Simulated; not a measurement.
Density-of-states calculation, with input and output: Re (part 2 of 2)

Re (P-1, 2 atoms in the cell); DFT with HSE06, PAW plane waves, spin–orbit coupling; cutoff 420 eV, 5×5×3 k-mesh, Fermi–Dirac smearing. The structure is a deliberately distorted cell.

Geometry of the input (Å; fractional positions):
```
2.6325  0.0145  -0.0147
-1.3037  2.2489  -0.0138
-0.0235  -0.0391  4.2874
Re 0.3525  0.6698  0.2391
Re 0.6752  0.3403  0.7510
```

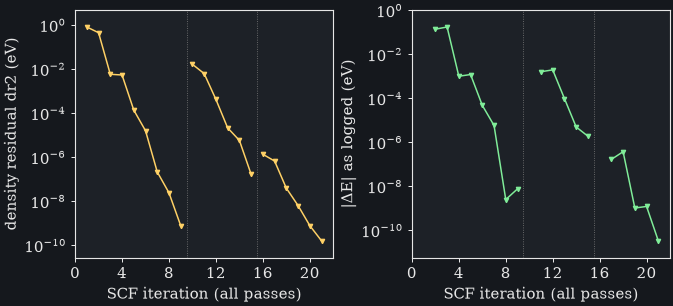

Fig. 1: Convergence of the self-consistent field: density residual dr2 and size of the energy change against the SCF iteration. The run starts with a semilocal functional; after that each stretch between dotted lines is one SCF of the hybrid functional between two exact rebuilds of the exchange operator by the outer loop. Early passes are stopped at a loose threshold. The passes take 9, 6 and 6 iterations.

```
hybrid outer 2: dexx = +4.844e-7 eV, tail = 1.59e-8 eV, Δε = 2.11e-3 eV (about 6.04e-5 eV left of the loop's levels), ΔF = 1.86e-4 eV/Å (tail 3.04e-4)
hybrid SCF converged: 2 outer / 12 inner (+9 warm-up), last move |dexx| = 4.84e-7 eV, tail = 1.59e-8 eV
Magnetization: |M| = 0.0000 μB,  M = (+0.0000, +0.0000, +0.0000) μB
Absolute magnetization: 0.0000 μB (∫|m|)
  site 0: m = (+0.0000, +0.0000, +0.0000) μB, |m| = 0.0000 μB  (R = 1.06 Å)
  site 1: m = (+0.0000, +0.0000, +0.0000) μB, |m| = 0.0000 μB  (R = 1.06 Å)
Free energy (F): -21752.339927 eV
Frozen-core exchange: fock
Harris-Foulkes:  -21752.339927 eV  (|F-HF|=8.73e-11)
Internal energy: -21752.302073 eV  (E = F + TS)
E sigma→0 (E₀):  -21752.321000 eV
Entropy (-TS):   -0.037854 eV (-18.927 meV/atom)
Fermi energy:    28.207701 eV
--- Per-component energies (eV) ---
  E_band       = -89.542937
  E_kinetic    = 1101.017936
  E_local      = -1266.572092  (includes V_loc(G=0)·N_el)
  E_nonlocal   = 86.850803
  E_hartree    = 476.336469
  E_xc         = -641.018135
  E_vxc        = -486.286827  (∫ρ·V_xc dr)
  E_exx        = -92.529381  (= α·E_x^exact, valence–valence)
  E_paw        = -17405.747116  (= ΣΔE_a)
  E_vpaw       = -292.166532  (= ΣTr[D̂ρ^β])
  E_aug_tail   = -0.000139  (compensation charges beyond the density's cutoff)
  E_ewald      = -4005.439536
  E_core_change = -5.200883  (= ΣΔE_core)
  E_smearing   = -0.037854  (= −TS)
  E_closure    = 0.000000  (closes the sum)
  Σ components = -21752.339927   (vs F -21752.339927, Δ=-3.64e-12)
--- Forces (eV/Å), atoms counted from 1 ---
  atom   1  Re    -0.34758553     0.08882439     0.74744624
  atom   2  Re     0.34758553    -0.08882439    -0.74744624
  max |Σ_I F_I| component: 0.00e0 eV/Å
--- Stress (GPa, compression-positive) ---
       75.811546      -4.248499       1.604857
       -4.248499      80.988419       3.823380
        1.604857       3.823379      52.038856
  P = ⅓ Tr σ = 69.6129 GPa (696.129 kbar)
--- Band table (eV; the first three rows and the last of 38) ---
  k-point 0: bands = ["-55.5382", "-55.5382", "-55.2691", "-55.2691", "-24.1706", "-24.1706", "-23.5083", "-23.5083", "-13.7663", "-13.7663", "-12.2241", "-12.2241", "-11.9083", "-11.9083", "-11.8562", "-11.8562", "16.0787", "16.0787", "19.3359", "19.3359", "25.2093", "25.2093", "25.4566", "25.4566", "26.2393", "26.2393", "26.2997", "26.2997", "27.3888", "27.3888", "28.5587", "28.5587", "28.7847", "28.7847", "29.1063", "29.1063", "32.4599", "32.4599"]
  k-point 1: bands = ["-55.4754", "-55.4754", "-55.3338", "-55.3338", "-24.0044", "-24.0044", "-23.6639", "-23.6639", "-13.3562", "-13.3562", "-12.4023", "-12.4023", "-12.1431", "-12.1431", "-11.9636", "-11.9636", "17.6288", "17.6288", "19.4462", "19.4462", "24.6201", "24.6201", "25.0077", "25.0077", "25.5458", "25.5458", "25.7943", "25.7943", "25.9829", "25.9829", "26.6319", "26.6319", "30.3804", "30.3804", "30.7796", "30.7796", "32.5867", "32.5867"]
  k-point 2: bands = ["-55.4536", "-55.4536", "-55.2284", "-55.2284", "-24.2367", "-24.2367", "-23.7120", "-23.7120", "-13.7444", "-13.7444", "-12.6650", "-12.6650", "-12.4946", "-12.4946", "-12.0263", "-12.0263", "18.0661", "18.0661", "20.8728", "20.8728", "23.8307", "23.8307", "24.5529", "24.5529", "25.5434", "25.5434", "26.7402", "26.7402", "27.4947", "27.4947", "27.7422", "27.7422", "28.3904", "28.3904", "29.1044", "29.1044", "33.7024", "33.7024"]
  k-point 37: bands = ["-55.3064", "-55.3064", "-55.2253", "-55.2253", "-24.2363", "-24.2363", "-24.0649", "-24.0649", "-13.6645", "-13.6645", "-13.3309", "-13.3309", "-12.8460", "-12.8460", "-12.4123", "-12.4123", "20.7391", "20.7391", "21.3995", "21.3995", "23.0338", "23.0338", "23.6060", "23.6060", "24.9370", "24.9370", "25.1038", "25.1038", "26.7604", "26.7604", "29.4824", "29.4824", "31.5466", "31.5466", "33.2110", "33.2110", "34.2781", "34.2781"]
--- Löwdin populations: 2 sites ---
  site symbol       q [e]
     0     Re     14.8525
     1     Re     14.8525
  spilling = 0.009834 (of n_electrons = 30.000000)
--- Bader charges: 2 sites ---
  site symbol  charge [e]  shift [e]  m_x [muB]  m_y [muB]  m_z [muB]
     0     Re      0.0000     0.0000     0.0000     0.0000     0.0000
     1     Re      0.0000     0.0000     0.0000     0.0000     0.0000
  estimated error of the sums over rays = 2.0e-4 e
```

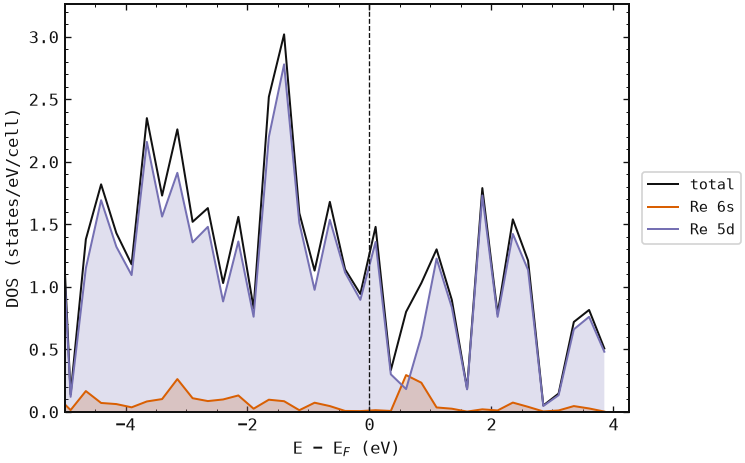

Fig. 2: Density of states (projected on Löwdin-orthogonalised atomic shells), with energies from the Fermi level. There are states at the Fermi level: a metal at this level of theory.

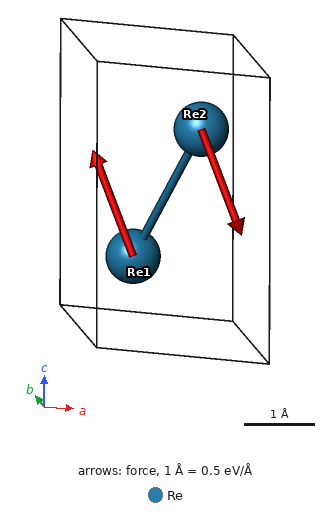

Fig. 3: Forces on the atoms as red arrows (ball-and-stick view of the cell of the calculation, seen slightly off an axis; atoms are numbered from 1 in the order of the input). The largest act on Re1, Re2 (0.83 eV/Å). 

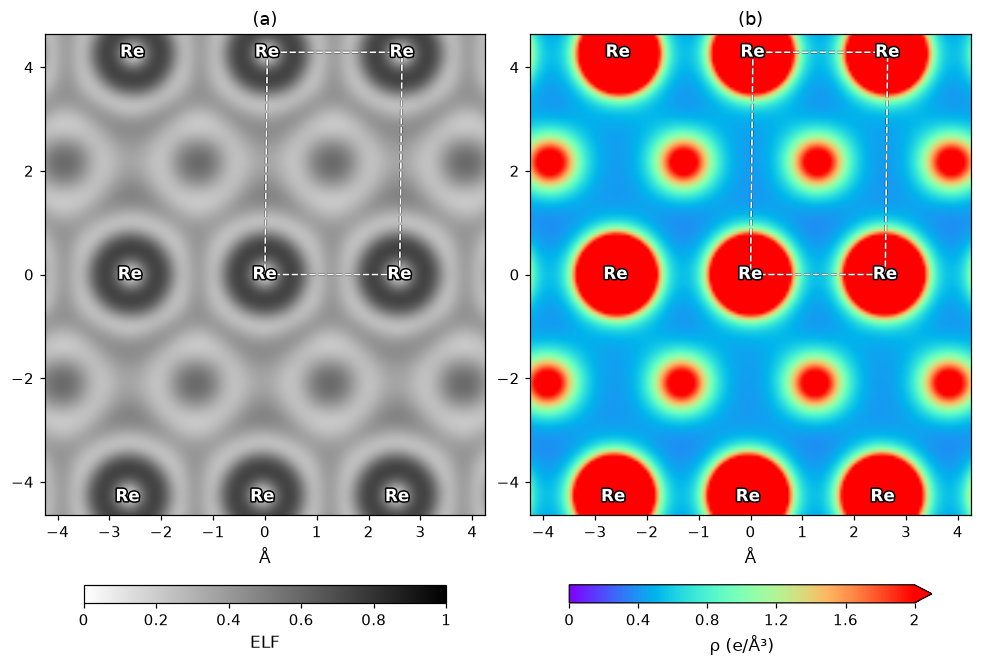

Fig. 4: (a) electron localisation function; (b) valence pseudo-density on the (010) plane of the conventional cell. Atoms in the plane: Re. Away from the nuclei the density in this plane falls to 0.39 e/Å³ at its lowest. The strong features right at Re lie inside the PAW spheres (semicore, d or f shells) and say nothing about bonding. In a PAW calculation such maps are meaningful between the atoms, not at the nuclei.

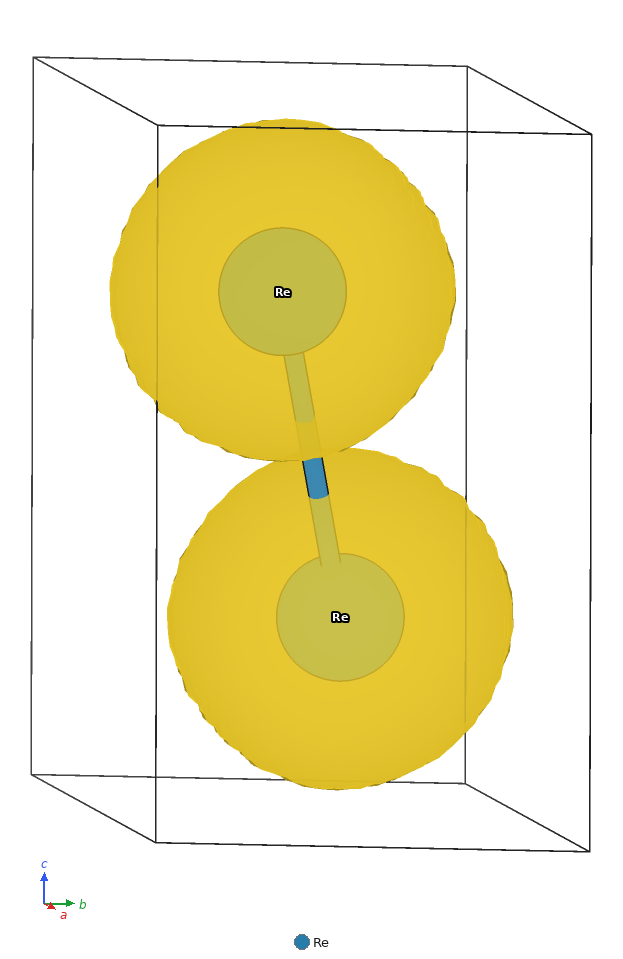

Fig. 5: Isosurface of the valence electron density at 0.8 e/Å³ (yellow), seen slightly off an axis. Sticks mark near contacts. The outline is the cell set on symmetry axes. At this value the density breaks into separate islands; it holds about 70 % of the electrons treated as valence (semicore included). It is pinched off along the Re–Re (2.56 Å), Re–Re (2.60 Å) and Re–Re (2.71 Å) contacts. On the grid the lowest density along these lines, outside the cores, is 0.6 e/Å³ (Re–Re, 2.56 Å), 0.56 e/Å³ (Re–Re, 2.60 Å) and 0.46 e/Å³ (Re–Re, 2.71 Å).

**Key numbers**

| quantity | value |
| --- | --- |
| outcome | converged |
| space group (tolerance 0.01 Å) | P-1 (2) |
| electrons treated | 30 |
| free energy | −21752.3399 eV |
| Fermi energy | 28.208 eV |
| net moment of the cell | 0.00 μB |
| integrated absolute moment | 0.00 μB |
| pressure | 69.61 GPa |
| electronic character | metal |
| largest force (length of the vector) | 0.829 eV/Å |
| wall time | 47 s (CPU time 84 s) |
| peak memory | 1.3 GiB |

**Notes**

The program warns: the exchange loop's threshold is looser than advised for the stress; the SCF threshold is looser than advised for the printed stress. The k-point mesh may be coarse for a cell of this size, so the results may not be converged.

Hardware used: 2 threads of AMD EPYC 9R45 (Zen 5). The host was shared, and the program was a development build.
